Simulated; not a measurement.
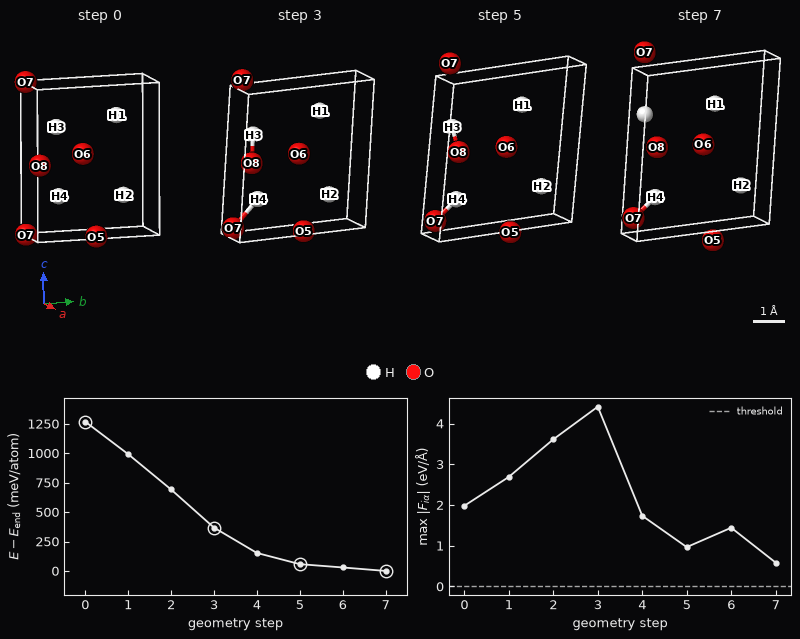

Frames of a relaxation of crystalline HO (built on the CuAu (L1_0)_123 type) (coarse preliminary run), marked on the history of the run. A ball-and-stick model of the cell of the calculation, seen slightly off an axis.

Method: DFT PBE, scalar-relativistic, plane waves, PAW. Set-up: plane-wave cutoff 420 eV; k-point mesh 12 × 6 × 6; occupations gaussian; smearing width 0.1 eV; no spin polarisation; cell and atoms relaxed; force threshold 0.015 eV/Å; at most 120 steps.

Question: Describe the path.

Answer: The run was cut off at its time limit before the relaxation converged, so the last structure is only a point on the way. The energy falls by 1269 meV per atom in 7 geometry steps. The largest force component goes from 2 to 0.59 eV/Å. The pressure goes from −1.96 to −2.05 GPa. The atom that moves furthest relative to the cell is H1 (0.99 Å along [2 −1 0]). Largest moves by element: H 0.99 Å, O 0.75 Å. Cell: a 2.094 → 2.081 Å (−0.6 %), b 4.162 → 4.557 Å (+9.5 %), c 5.061 → 5.504 Å (+8.8 %), α 88.9° → 81.3°, β 90.7° → 88.9°, γ 91.0° → 92.3°. Volume +16.9 %. Among the contacts that change: H4–O7 1.774 → 0.988 Å, H3–O8 1.731 → 0.995 Å, H2–O7 1.684 → 1.003 Å, H1–O5 1.592 → 1.000 Å. New near contacts form: H1–O5 (1.59 → 1.00 Å), H2–O7 (1.68 → 1.00 Å), H3–O8 (1.73 → 0.99 Å), H4–O7 (1.77 → 0.99 Å). The space group stays P1 (No. 1). From step 0 to 3: O7 moves most (0.57 Å), volume +2.4 %, energy −900 meV per atom. From step 3 to 5: H1 moves most (0.33 Å), volume +10.0 %, energy −311 meV per atom. From step 5 to 7: H3 moves most (0.31 Å), volume +3.8 %, energy −57.8 meV per atom.

Limits of the set-up: without a dispersion correction the spacing of layers or molecules that only dispersion holds together is unreliable.

Cost: the PBE cell relaxation behind this (8 atoms in its input) was stopped at its time limit after 3.2 min of wall time on one thread of Arm Neoverse V1, with a peak memory of 0.48 GiB. Launch command: `dft run input.yaml --threads 1 --pin off --max-ram 2560MiB --backend cpu --events-out ev --progress --plain --runs-dir out`. The host was shared, so the time is rough. The program was a development build.
